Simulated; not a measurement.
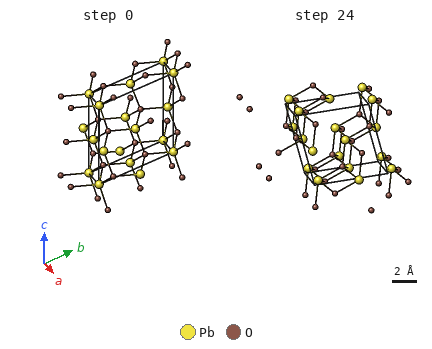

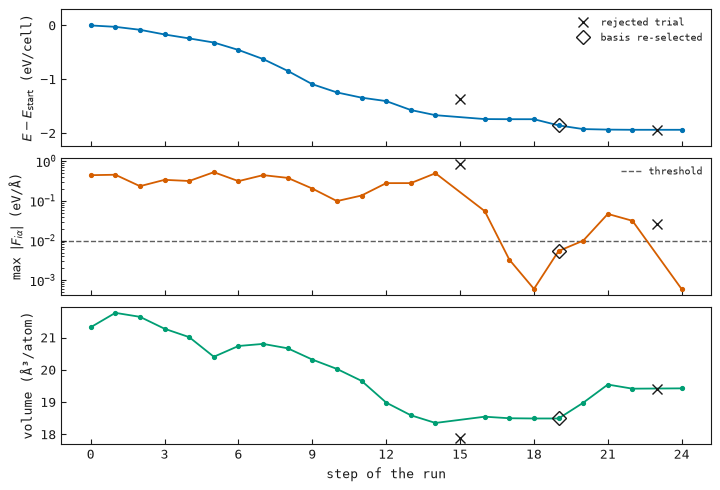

First and last geometry of a relaxation of crystalline PbO (built on the zincblende type), with the history of the run. Style: ball-and-stick. Shown: the cell of the calculation, reduced to other axes, slightly off an axis. Lengths and directions refer to the drawn axes.

Case: shaken.

Computed with an electronic-structure code, DFT, PBEsol, plane waves, PAW. Settings: plane-wave cutoff 420 eV; k-point mesh 6 × 6 × 6; occupations fermi dirac; smearing width 0.05 eV; no spin polarisation; cell and atoms relaxed; force threshold 0.01 eV/Å; at most 120 steps.

Question: Did the run converge, and what did it change?

Answer: The run was cut off at its time limit before the program reported convergence, but its last step already meets the force threshold: the largest component is 0.0006 eV/Å against 0.01 eV/Å. The pressure is within 0.01 GPa of its target. The largest moves relative to the cell, 1.37 Å, are those of O atoms. By element the largest moves are O 1.37 Å, Pb 0.54 Å. The drawn cell changes as follows: a 3.871 → 3.901 Å (+0.8 %), b 6.858 → 6.354 Å (−7.3 %), c 6.897 → 6.355 Å (−7.9 %), α 68.7° → 99.4°, β 89.2° → 90.0°, γ 89.3° → 90.0°; the volume changes by −8.9 %. Near-neighbour distances that change, for instance: O–Pb 4.712 → 2.338 Å, O–Pb 4.624 → 2.338 Å, O–Pb 2.352 → 4.260 Å, O–Pb 2.407 → 4.260 Å. New near contacts form: O–Pb (4.62 → 2.34 Å), O–Pb (4.70 → 2.34 Å), O–Pb (4.71 → 2.34 Å). Near contacts open: O–Pb (2.35 → 4.26 Å), O–Pb (2.41 → 4.26 Å), O–Pb (2.43 → 4.26 Å), O–Pb (2.45 → 4.26 Å). Bond angles that change, for instance: O–Pb–O 111.6° → 75.3°, O–Pb–O 110.6° → 75.3°, O–Pb–O 110.3° → 75.3°. The space group (tolerance 0.01 Å) goes from P1 (No. 1) to Pmmn (No. 59). After 21 accepted moves (24 points after the start) the energy has fallen by 1.938 eV per cell of the calculation. Largest force component: 0.44 eV/Å at the start, 0.0006 eV/Å at the end. Pressure: 1.12 GPa at the start and 0.01 GPa at the end. The line search rejected the trial steps at points 15, 23 of the run, counted from 0. At 1 point the geometry stayed and the basis and grid were re-selected for the new cell (energy shift of 0.115 eV per cell of the calculation at most each time).

```json
{"step": "0", "E − E(0), meV/atom": "0.00", "largest force component, eV/Å": "0.4450", "pressure, GPa": "1.12", "volume, Å³/atom": "21.320", "note": ""}
{"step": "1", "E − E(0), meV/atom": "-3.22", "largest force component, eV/Å": "0.4562", "pressure, GPa": "-0.56", "volume, Å³/atom": "21.767", "note": ""}
{"step": "2", "E − E(0), meV/atom": "-10.08", "largest force component, eV/Å": "0.2352", "pressure, GPa": "-0.48", "volume, Å³/atom": "21.644", "note": ""}
{"step": "3", "E − E(0), meV/atom": "-20.96", "largest force component, eV/Å": "0.3395", "pressure, GPa": "-1.22", "volume, Å³/atom": "21.274", "note": ""}
{"step": "4", "E − E(0), meV/atom": "-30.12", "largest force component, eV/Å": "0.3176", "pressure, GPa": "-0.87", "volume, Å³/atom": "21.014", "note": ""}
{"step": "5", "E − E(0), meV/atom": "-39.65", "largest force component, eV/Å": "0.5290", "pressure, GPa": "0.49", "volume, Å³/atom": "20.406", "note": ""}
{"step": "6", "E − E(0), meV/atom": "-56.90", "largest force component, eV/Å": "0.3149", "pressure, GPa": "-0.83", "volume, Å³/atom": "20.740", "note": ""}
{"step": "7", "E − E(0), meV/atom": "-78.00", "largest force component, eV/Å": "0.4461", "pressure, GPa": "-1.64", "volume, Å³/atom": "20.805", "note": ""}
{"step": "8", "E − E(0), meV/atom": "-105.50", "largest force component, eV/Å": "0.3805", "pressure, GPa": "-1.64", "volume, Å³/atom": "20.668", "note": ""}
{"step": "9", "E − E(0), meV/atom": "-136.44", "largest force component, eV/Å": "0.2047", "pressure, GPa": "-0.76", "volume, Å³/atom": "20.319", "note": ""}
{"step": "10", "E − E(0), meV/atom": "-155.52", "largest force component, eV/Å": "0.0991", "pressure, GPa": "-0.28", "volume, Å³/atom": "20.029", "note": ""}
{"step": "11", "E − E(0), meV/atom": "-167.65", "largest force component, eV/Å": "0.1368", "pressure, GPa": "-0.45", "volume, Å³/atom": "19.659", "note": ""}
{"step": "12", "E − E(0), meV/atom": "-175.61", "largest force component, eV/Å": "0.2807", "pressure, GPa": "-1.07", "volume, Å³/atom": "18.986", "note": ""}
{"step": "13", "E − E(0), meV/atom": "-196.35", "largest force component, eV/Å": "0.2808", "pressure, GPa": "-0.43", "volume, Å³/atom": "18.593", "note": ""}
{"step": "14", "E − E(0), meV/atom": "-208.32", "largest force component, eV/Å": "0.4979", "pressure, GPa": "-1.31", "volume, Å³/atom": "18.356", "note": ""}
{"step": "15", "E − E(0), meV/atom": "-170.39", "largest force component, eV/Å": "0.8541", "pressure, GPa": "6.57", "volume, Å³/atom": "17.887", "note": "rejected"}
{"step": "16", "E − E(0), meV/atom": "-217.35", "largest force component, eV/Å": "0.0555", "pressure, GPa": "-0.39", "volume, Å³/atom": "18.549", "note": ""}
{"step": "17", "E − E(0), meV/atom": "-217.65", "largest force component, eV/Å": "0.0033", "pressure, GPa": "-0.01", "volume, Å³/atom": "18.501", "note": ""}
{"step": "18", "E − E(0), meV/atom": "-217.68", "largest force component, eV/Å": "0.0006", "pressure, GPa": "-0.02", "volume, Å³/atom": "18.494", "note": ""}
{"step": "19", "E − E(0), meV/atom": "-232.01", "largest force component, eV/Å": "0.0055", "pressure, GPa": "0.80", "volume, Å³/atom": "18.494", "note": "same geometry, new basis"}
{"step": "20", "E − E(0), meV/atom": "-240.58", "largest force component, eV/Å": "0.0100", "pressure, GPa": "0.38", "volume, Å³/atom": "18.982", "note": ""}
{"step": "21", "E − E(0), meV/atom": "-241.80", "largest force component, eV/Å": "0.0471", "pressure, GPa": "0.01", "volume, Å³/atom": "19.545", "note": ""}
{"step": "22", "E − E(0), meV/atom": "-242.23", "largest force component, eV/Å": "0.0316", "pressure, GPa": "-0.05", "volume, Å³/atom": "19.418", "note": ""}
{"step": "23", "E − E(0), meV/atom": "-242.24", "largest force component, eV/Å": "0.0262", "pressure, GPa": "0.01", "volume, Å³/atom": "19.414", "note": "rejected"}
{"step": "24", "E − E(0), meV/atom": "-242.23", "largest force component, eV/Å": "0.0006", "pressure, GPa": "0.01", "volume, Å³/atom": "19.427", "note": ""}
```

Time and hardware: the PBEsol relaxation behind this (8 atoms in its input) was stopped at its time limit after 25 min of wall time on 2 threads of Intel Xeon Platinum 8259CL (Skylake/Cascade Lake), with a peak memory of 1.2 GiB. Launch command: `dft run input.yaml --threads 2 --pin off --max-ram 2211MiB --backend cpu --events-out ev --progress --plain --runs-dir out`. The host was shared, and the program was a development build.
